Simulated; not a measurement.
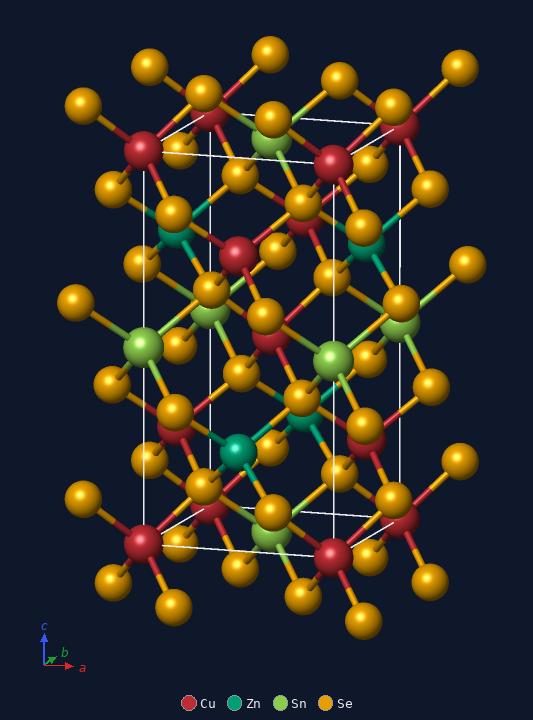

Ball-and-stick drawing of the structure, looking slightly off an axis. One conventional unit cell is outlined, and atoms on its boundary appear in each equivalent place. Atoms of adjacent cells appear where they bond to atoms in the box.

ZnCu2SnSe4, space group I-4 (No. 82), a = 5.699 Å, b = 5.699 Å, c = 11.384 Å, α = 90.00°, β = 90.00°, γ = 90.00°. Its origin is a structure type filled with these elements by a generator (whether the compound takes this form wasn't checked). Earlier steps of the study may have refined or changed the cell and positions. An electronic-structure calculation with the program was run on it.

This one geometry was computed with an electronic-structure code (DFT, plane waves, PAW) at three levels of theory: HSE06, PBE0 and r2SCAN. It was relaxed beforehand with r2SCAN.

**How does the band gap change with the level of theory?**

r2SCAN: a gap of 0.08 eV, direct; HSE06: a gap of 0.78 eV, direct; PBE0: a gap of 1.39 eV, direct.

**Collect the results in a table.**

| level | cutoff (eV) | k-mesh of the run's cell | gap (eV) | pressure (GPa) |
| --- | --- | --- | --- | --- |
| HSE06 | 420 | 4×4×4 | 0.78 | 0.6 |
| PBE0 | 420 | 4×4×4 | 1.39 | 0.4 |
| r2SCAN | 500 | 6×6×6 | 0.08 | 0.0 |

Gaps are taken on the k-mesh, the band path or extra points of each run.

Wall-clock times with 8 atoms in the input: r2SCAN single point, 25 s; HSE06 single point, 4.6 min; PBE0 single point, 4.9 min. They ran on 4 threads of Intel Xeon Platinum 8488C (Sapphire Rapids). Launch command: `dft run input.yaml --threads 4 --pin off --max-ram 7372MiB --backend cpu --events-out ev --progress --plain --runs-dir out`. Each time covers all that its run computed. The hosts were shared, and the program was a development build.
